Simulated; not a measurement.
```
La Cr O As
1.0
     4.05440    0.00000    0.00000
     0.00000    4.05440    0.00000
     0.00000    0.00000    8.66305
La Cr O As
2 2 2 2
Direct
  0.50000 0.00000 0.13866
  0.00000 0.50000 0.86134
  0.00000 0.00000 0.50000
  0.50000 0.50000 0.50000
  0.00000 0.00000 0.00000
  0.50000 0.50000 0.00000
  0.50000 0.00000 0.65180
  0.00000 0.50000 0.34820
```

Space group P4/nmm; a generated structure, not necessarily the stable one; spin-polarised.

All numbers below come from DFT PBEsol, scalar-relativistic, plane waves, PAW.

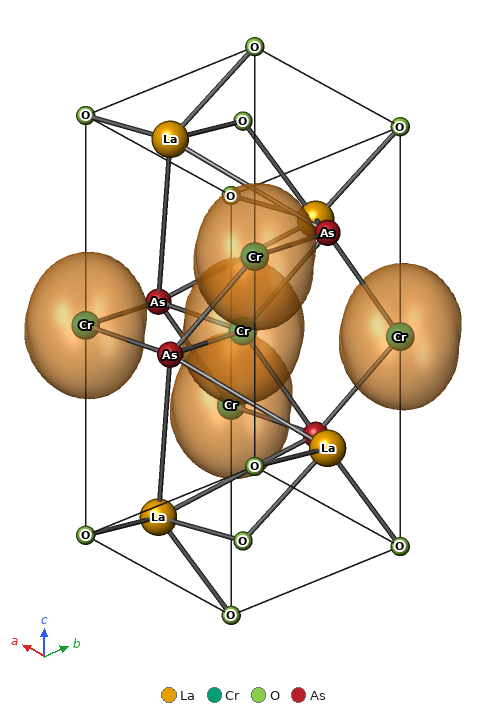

LaCrAsO. Isosurfaces of the spin density at +0.04 (orange) and −0.04 e/Å³ (purple), seen at an oblique angle. Sticks mark near contacts.

In a PAW calculation such maps are meaningful between the atoms, not at the nuclei.

Describe the spin distribution.

The spin density sits on Cr: +2.0 μB (×2) in one cell of 8 atoms, with smaller moments on other sites: As (up to −0.06 μB): parallel moments (a ferromagnetic arrangement) in this solution. The cell of the calculation (8 atoms) carries 4.5 μB of net spin moment. Only one sign reaches the isovalue.

The PBEsol cell relaxation behind this (8 atoms in its input) needed 76 s on 8 threads of Arm Neoverse V1, with a peak memory of 1.2 GiB. Command: `dft run input.yaml --threads 8 --pin off --max-ram 14336MiB --backend cpu --events-out ev --progress --plain --runs-dir out`. The host was shared, and the program was a development build.
